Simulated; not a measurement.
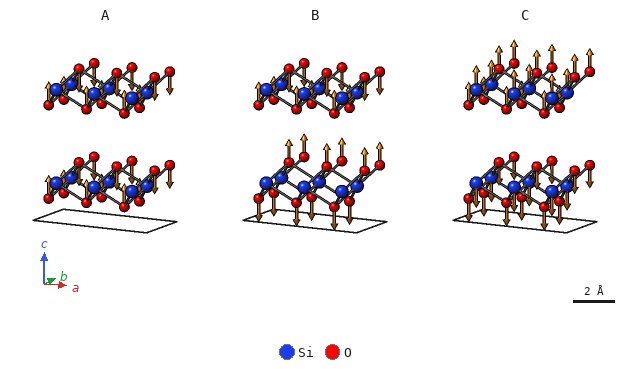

Modes of a free-standing layer of SiO₂ (a generated structure), space group C2/m (No. 12), at the zone centre. The orange arrows give the relative displacements of the atoms. The picture is a ball-and-stick view of the 3 × 2 repeat of the cell, outlined in the plane, without the vacuum, seen slightly off an axis.

Level of theory: DFT PBE+D3(BJ), scalar-relativistic, plane waves, PAW.

Frequencies are those without the non-analytic (LO–TO) term.

Q: Give the symmetry species and the selection rules of each.

A: A is A_g, Raman-active by symmetry (688 cm⁻¹). B is B_u, infrared-active by symmetry (684 cm⁻¹). C is A_g, Raman-active by symmetry (54 cm⁻¹). The crystal has a centre of inversion, so no mode is both.

The PBE+D3(BJ) phonon run behind this took 9.3 min of wall time on one thread of Intel Xeon Platinum 8259CL (Skylake/Cascade Lake), with a peak memory of 1.1 GiB. The host was shared, so the time is rough. The program was a development build.
